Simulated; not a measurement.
The compound is SnI2 (space group Fm-3m, No. 225), taken as the input geometry of an electronic-structure calculation (not necessarily at equilibrium); the starting structure was generated, so it need not be a known form of this composition.

```xyz
12
Lattice="7.8288 0.0000 0.0000 0.0000 7.8288 0.0000 0.0000 0.0000 7.8288" Properties=species:S:1:pos:R:3 pbc="T T T"
Sn    0.0000    0.0000    0.0000
I     1.9572    5.8716    5.8716
I     1.9572    1.9572    5.8716
Sn    0.0000    3.9144    3.9144
I     1.9572    1.9572    1.9572
I     1.9572    5.8716    1.9572
Sn    3.9144    0.0000    3.9144
I     5.8716    5.8716    1.9572
I     5.8716    1.9572    1.9572
Sn    3.9144    3.9144    0.0000
I     5.8716    1.9572    5.8716
I     5.8716    5.8716    5.8716
```

Bonds are taken as I–Sn below 3.8 Å; no other contact counts. Simplification: prune 0- and 1-connected atoms, fold 2-connected ones into links.

What net does this leave?

The result is a binodal (4,8)-connected, three-periodic net: I is a 4-connected node; Sn is an 8-connected node, in the ratio 2:1. It is the flu net, known from fluorite. It is a single net, without interpenetration.

```csv
node,links,point symbol,coordination sequence
I,4,4⁶,4 22 24 82 64 182
Sn,8,4¹²·6¹²·8⁴,8 12 48 42 128 92
```

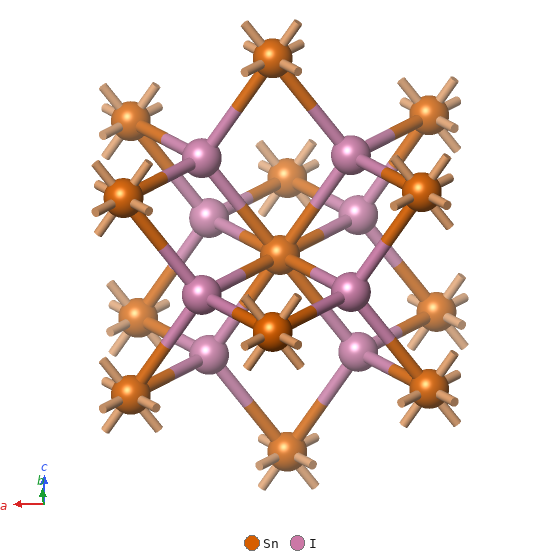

Nodes are coloured by topological kind. Short stubs are edges that leave the cut-out.

Run time: the HSE06 single point behind this (3 atoms in its input) took 28 s (wall time) on 4 threads of Arm Neoverse N1. Command: `dft run input.yaml --threads 4 --pin off --max-ram 3686MiB --backend cpu --events-out ev --progress --plain --runs-dir out`. The host was shared with other jobs. The program was a development build.
